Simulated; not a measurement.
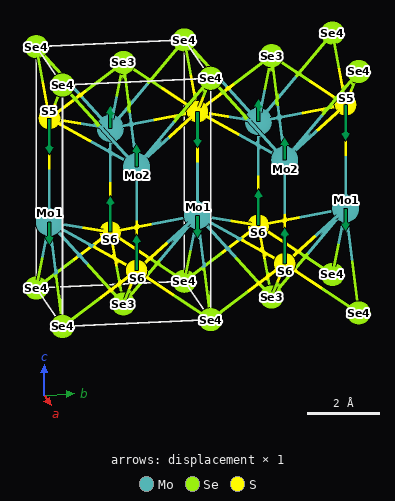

This is a relaxation of solid MoSeS (built on the LiBeP-129 type type). The starting structure is drawn; green arrows show the displacements (the part carried along by the change of the cell is left out), at their true length.

A ball-and-stick model of the cell of the calculation, repeated 1 × 2 × 1 with one cell outlined, seen slightly off an axis.

Method: DFT, PBEsol, plane waves, PAW.

The input:
```yaml
crystal:
  lattice:
    - [4.21875217, 0.0, 0.0]
    - [0.0, 4.21875217, 0.0]
    - [0.0, 0.0, 7.00955207]
  atoms:
    - { symbol: Mo, position: [0.5, 0.0, 0.35251479] }
    - { symbol: Mo, position: [0.0, 0.5, 0.64748521] }
    - { symbol: Se, position: [0.5, 0.5, 0.0] }
    - { symbol: Se, position: [0.0, 0.0, 0.0] }
    - { symbol: S, position: [0.5, 0.0, 0.78249339] }
    - { symbol: S, position: [0.0, 0.5, 0.21750661] }
kpoints:
  mp_grid: { grid: [6, 6, 4] }
hamiltonian:
  xc: pbesol
scf:
  occupations: { method: fermi_dirac, width: 0.03 }
relax:
  f_tol: 0.01
  cell: {}
  max_steps: 120
```

Run as
```bash
dft run input.yaml --threads 2 --pin off --max-ram 2211MiB --backend cpu --events-out ev --progress --plain --runs-dir out
```

Atoms of which element are displaced furthest, and by how much?

Answer. Sulfur: up to 1.09 Å, against 0.70 Å for molybdenum.

Describe the change and its energy.

Answer. The largest moves relative to the cell, 1.09 Å, are those of S5 and S6. S5 goes along −c. Largest moves by element: S 1.09 Å, Mo 0.70 Å. Se stays in place. Cell: a = b 4.219 → 3.960 Å (−6.1 %), c 7.010 → 6.543 Å (−6.7 %). Volume −17.7 %. Among the contacts that change: Mo1–Se3 3.249 → 2.553 Å, Se3–S5 2.603 → 3.197 Å, Mo1–S5 3.014 → 2.422 Å, Mo1–S6 3.130 → 2.941 Å. Bond angles that change, for instance: Mo1–S6–Mo2 72.4° → 107.8°, Mo1–Se3–Mo1 81.0° → 101.7°, Mo1–Se3–Mo2 125.3° → 113.5°. The space group stays P4/nmm (No. 129). After 11 accepted moves (12 points after the start) the energy has fallen by 9.377 eV per cell of the calculation. The largest force component goes from 4 to 0.0034 eV/Å. The pressure goes from −14.11 to 0.02 GPa. The SCF was repeated once at an unchanged geometry on a basis and grid sized afresh for the cell, which shifted the energy by 2.2 meV per cell of the calculation at most. Cost: 46 s on 2 threads of Intel(R) Xeon(R) Platinum 8488C (Sapphire Rapids), with other jobs on the host, peak memory 0.56 GiB.
